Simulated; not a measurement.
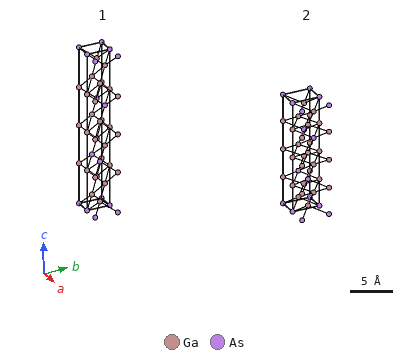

Two geometries of solid Ga$_{3}$As (a generated structure, set up in R-3m), drawn at one scale. One is the start of a relaxation, the other its converged end. A ball-and-stick model of the conventional cell (3 times the calculation's cell), repeated 2 × 1 × 1 with one cell outlined, seen slightly off an axis. Lengths and directions refer to the drawn axes.

Computed with DFT PBE, scalar-relativistic, plane waves, PAW. Settings: plane-wave cutoff 420 eV; k-point mesh 12 × 12 × 12; occupations gaussian; smearing width 0.1 eV; no spin polarisation; cell and atoms relaxed; force threshold 0.01 eV/Å; at most 80 steps.

> Which one is relaxed?

Structure 1 is the relaxed one. The largest moves relative to the cell, 0.27 Å, are those of Ga atoms. As stays in place. The volume changes by +2.5 %, with a = b 4.536 → 3.834 Å (−15.5 %), c 13.404 → 19.240 Å (+43.5 %). Near-neighbour distances that change, for instance: As–Ga 2.887 → 2.660 Å. Among the angles between lasting bonds that change: Ga–Ga–Ga 107.6° → 86.0°, Ga–Ga–Ga 72.4° → 94.0°, Ga–Ga–As 74.3° → 90.8°. The space group stays R-3m (No. 166). Over 18 accepted moves (22 points after the start) the energy falls by 0.468 eV per cell of the calculation. Largest force component: 0.14 eV/Å at the start, 0.00042 eV/Å at the end. The pressure goes from 0.21 to 0.00 GPa. The line search rejected the trial step at point 7 of the run, counted from 0. The SCF was repeated 3 times at an unchanged geometry on a basis and grid sized afresh for the cell, which shifted the energy by 67.1 meV per cell of the calculation at most.

Run time: the PBE cell relaxation behind this (4 atoms in its input) needed 13 min (wall time) on one thread of Intel Xeon Platinum 8259CL (Skylake/Cascade Lake), with a peak memory of 0.79 GiB. Launch command: `dft run input.yaml --threads 1 --pin off --max-ram 2560MiB --backend cpu --events-out ev --progress --plain --runs-dir out`. The host was shared with other jobs. The program was a development build.
